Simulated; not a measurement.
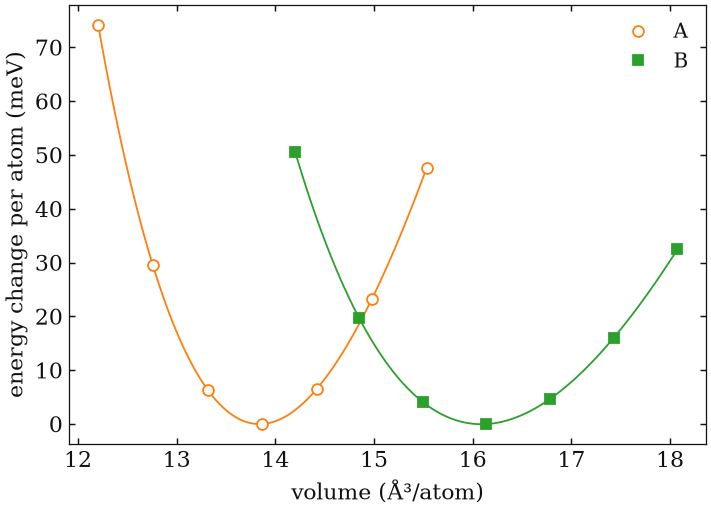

The figure compares two calculations of the energy against volume, each curve from its own zero. The first is for Zn, space group P6/mmm (No. 191).

The cell holds 3 atoms.

Method: plane-wave DFT, scalar-relativistic PAW made under PBE with cores redone for the functional, no dispersion; the given relaxed cell is scaled uniformly, energy at zero smearing counts from the unscaled cell, pressure at the given Fermi-Dirac smearing is positive in compression. Level: revPBE, no spin polarisation.

- wave cutoff: 420 eV
- smearing width: 0.1 eV
- k mesh: 9×9×13

In the second, the level changes from revPBE to LDA, each curve being scaled from that level's own relaxed cell. The second calculation uses k mesh 10×10×14.

Which of A and B is the second calculation, and what did the change do?

Answer. A. The equilibrium volume falls from 16.09 to 13.84 Å³/atom (−14 %) and the bulk modulus rises from 55.2 to 94.1 GPa (+70 %). As usual, the local density approximation binds more tightly than this gradient-corrected functional.

V0 and the bulk modulus come from third-order Birch–Murnaghan fits.

Time and hardware: 14 timed runs behind this (inputs of 3 atoms) took 2.1 to 4.3 s of wall time each (median 3.2 s), on 2 threads of Arm Neoverse V1 (where recorded). Some hosts were shared, so the times are rough. The program was a development build.
